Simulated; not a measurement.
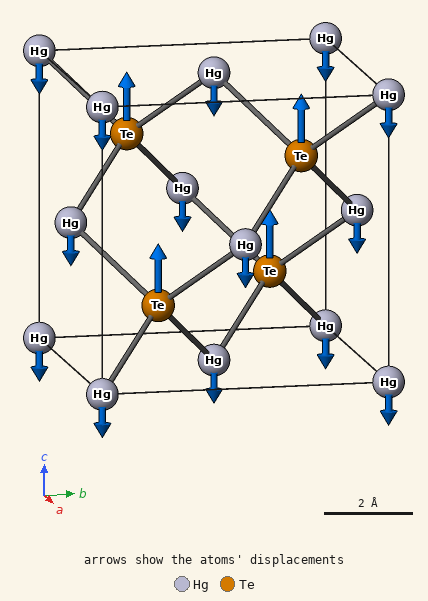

One vibrational mode of crystalline HgTe (a generated structure) at a fixed volume at the zone centre. Displacements are drawn as blue arrows; their common scale and sign are arbitrary. The picture is a ball-and-stick view of the conventional cell (4 times the calculation's cell), seen slightly off an axis. Lengths and directions refer to the drawn axes.

Level of theory: DFT PBE, scalar-relativistic, plane waves, PAW.

Input file:
```yaml
crystal:
  lattice:
    - [0.0, 3.3305, 3.3305]
    - [3.3305, 0.0, 3.3305]
    - [3.3305, 3.3305, 0.0]
  atoms:
    - { symbol: Hg, position: [0.0, 0.0, 0.0] }
    - { symbol: Te, position: [0.25, 0.25, 0.25] }
basis:
  ecutwfc: 420
kpoints:
  mp_grid: { grid: [8, 8, 8] }
hamiltonian:
  xc: pbe
scf:
  occupations: { method: fermi_dirac, width: 0.15 }
output:
  eigenvalues: true
phonons:
  method: dfpt
  eigenvectors: true
```

Run as
```bash
dft run input.yaml --threads 4 --pin off --max-ram 12288MiB --backend cpu --events-out ev --progress --plain --runs-dir out
```

The frequencies depend somewhat on the k-mesh and the smearing.

Question: Give the symmetry, activity and frequency of this mode.

Answer: This is the T₂ mode (triply degenerate; one member of the set is drawn) at 95 cm⁻¹, the only optical level, infrared- and Raman-active by symmetry. The Te sublattice moves against the Hg sublattice, along c; the kinetic energy is shared as Te 61 %, Hg 39 %. In this calculation the crystal has no gap, so free carriers would screen its infrared response.

Time and hardware: the PBE phonon run behind this needed 8.1 s of wall time on 4 threads of virtual AMD Turin (Zen 5), with a peak memory of 0.65 GiB. The host was shared, and the program was a development build.
